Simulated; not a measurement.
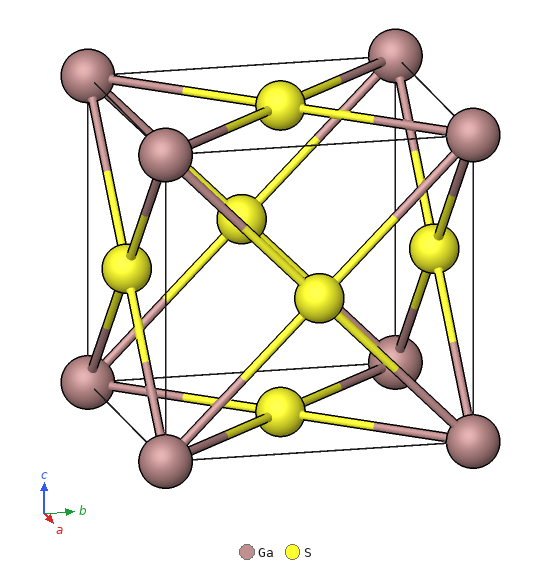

This ball-and-stick model is shown slightly off an axis. The lines enclose the conventional unit cell; boundary atoms appear with their images. Cell: a = 4.10 Å, b = 4.10 Å, c = 4.10 Å, α = 90.00°, β = 90.00°, γ = 90.00°.

The initial geometry was a structure type filled with these elements by a generator (whether the compound takes this form wasn't checked). Earlier steps of the study may have refined or changed the cell and positions. A calculation with the program used it as input.

Q: Explain the picture.

A: The formula is GaS3. The atoms follow space group Pm-3m (No. 221); the Bravais lattice is primitive cubic. Its structure type: Cu₃Au (L1₂) type. Content of the cell: 1 Ga, 3 S (Z = 1). Counting atoms within bonding range gives coordination numbers of Ga 12 and S 4.

Results below were computed with DFT PBE, scalar-relativistic, plane waves, PAW; the settings were a 420 eV plane-wave basis, Brillouin-zone sampling on a 12×12×12 mesh, Gaussian smearing of 0.1 eV, no spin polarisation.

Q: What is the band gap, if any?

A: No gap: in this calculation bands cross the Fermi level.

Q: List the Bader charges.

A: Ga +0.86 e; S -0.29 e.

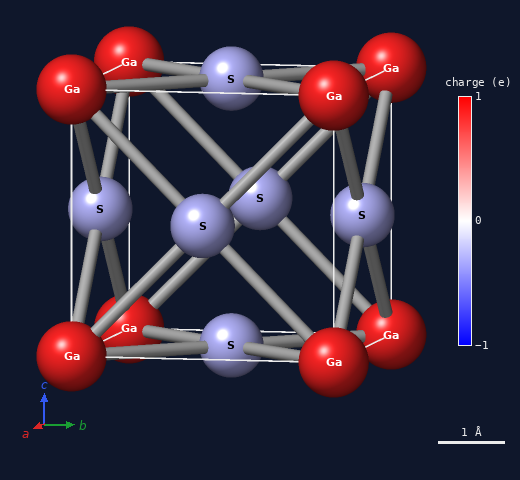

The atoms coloured by those charges. The run's cell of 4 atoms is drawn.

Q: Does the calculation find this structure at rest?

A: Yes. All forces vanish to within 0.01 eV/Å. The pressure is 0.0 GPa, close to zero.

Time and hardware: the PBE single point behind this (4 atoms in its input) needed 18 s of wall time on one thread of Intel Xeon 6975P-C (Granite Rapids), with a peak memory of 0.44 GiB. Launch command: `dft run input.yaml --threads 1 --pin off --max-ram 2560MiB --backend cpu --events-out ev --progress --plain --runs-dir out`. The host was shared, and the program was a development build.
